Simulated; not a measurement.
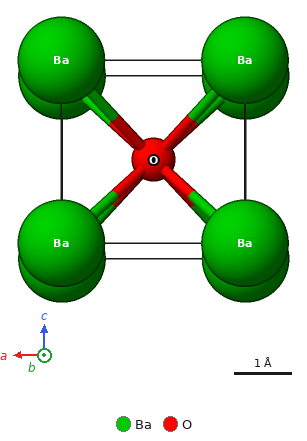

Phonons of crystalline BaO (a generated structure) at a fixed volume, space group Pm-3m (No. 221), at the zone centre. A ball-and-stick model of the cell of the calculation, seen from a free direction.

Method: DFT PBE, scalar-relativistic, plane waves, PAW.

The input:
```yaml
crystal:
  lattice:
    - [3.2615, 0.0, 0.0]
    - [0.0, 3.2615, 0.0]
    - [0.0, 0.0, 3.2615]
  atoms:
    - { symbol: Ba, position: [0.0, 0.0, 0.0] }
    - { symbol: O, position: [0.5, 0.5, 0.5] }
basis:
  ecutwfc: 420
kpoints:
  mp_grid: { grid: [8, 8, 8] }
hamiltonian:
  xc: pbe
scf:
  occupations: { method: fixed }
output:
  eigenvalues: true
phonons:
  method: dfpt
  dielectric: true
  rigid_motions: translations
  eigenvectors: true
```

Launched with:
```bash
dft run input.yaml --threads 1 --pin off --max-ram 1228MiB --backend cpu --events-out ev --progress --plain --runs-dir out
```

Frequencies are those without the non-analytic (LO–TO) term.

Q: Which optical modes does it have, at what frequencies, and is it stable there?

A: The calculation's cell holds 2 atoms, so there are 3 optical modes, in 1 level. The optical modes span T₁u. No level is unstable.

| level | symmetry | frequency (cm⁻¹) | activity |
| --- | --- | --- | --- |
| 1 | T₁u | 63 | infrared-active |

The displacement patterns (one member of each degenerate set):

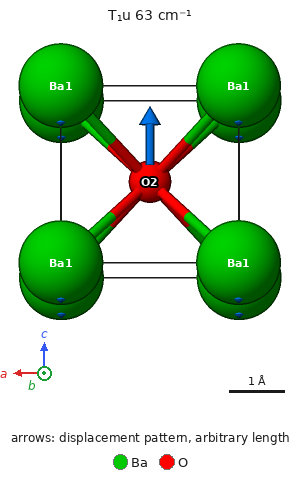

Timing: the PBE phonon run behind this took 39 s (wall time) on one thread of Arm Neoverse N1, with a peak memory of 0.5 GiB. The host was shared with other jobs. The program was a development build.
